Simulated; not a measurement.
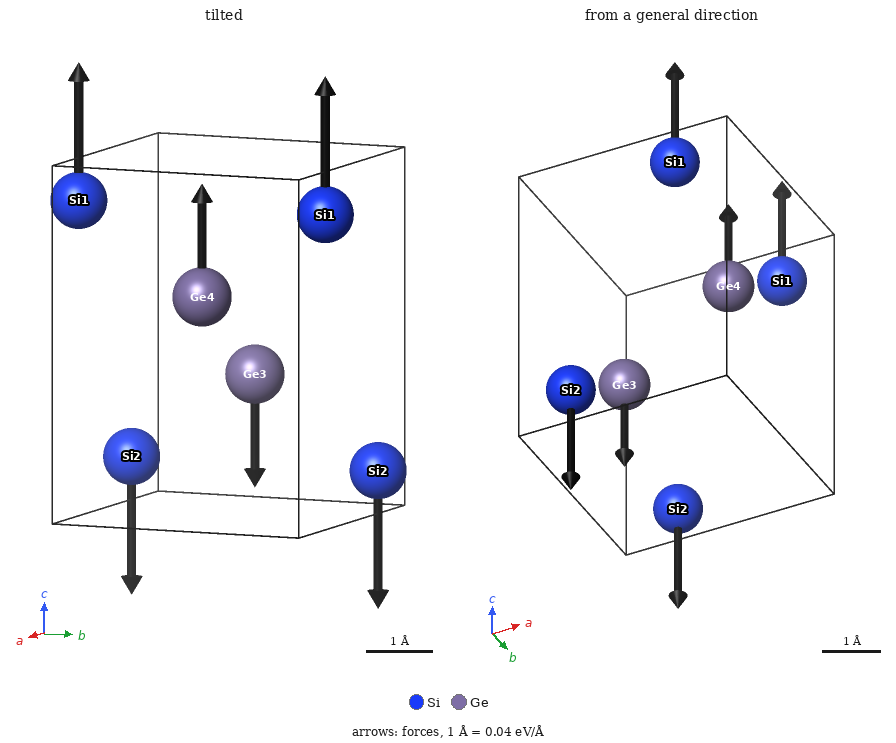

Drawn in the spheres-only manner and seen slightly off an axis and from a general direction. The parallelepiped is the simulation cell. The arrows are the computed forces on the atoms.

System: SiGe. The numbers come from an electronic-structure code, DFT, PBE, plane waves, PAW, using a basis cut at 420 eV, Brillouin-zone sampling on a 6×6×6 mesh, Fermi-Dirac smearing of 0.02 eV, no spin polarisation.

Do the forces show a relaxed structure?

No. The atoms still feel forces of up to about 0.069 eV/Å, above a usual threshold of 0.01 to 0.03 eV/Å.

Which atom carries the strongest force?

Si1 and Si2, about 0.069 eV/Å.

Give the mean magnitude of the force by element.

Mean magnitudes: about Si 0.069 eV/Å, Ge 0.053 eV/Å.

Origin of the cell: a structure type filled with these elements by a generator (whether the compound takes this form wasn't checked). The cell was then strained or its atoms displaced on purpose. It was run through an electronic-structure code as a DFT input.

The PBE single point behind this (4 atoms in its input) took 2 s (wall time) on 4 threads (processor not recorded). Launch command: `dft run input.yaml --threads 4 --pin off --max-ram 3686MiB --backend cpu --events-out ev --progress --plain --runs-dir out`. The program was a development build.
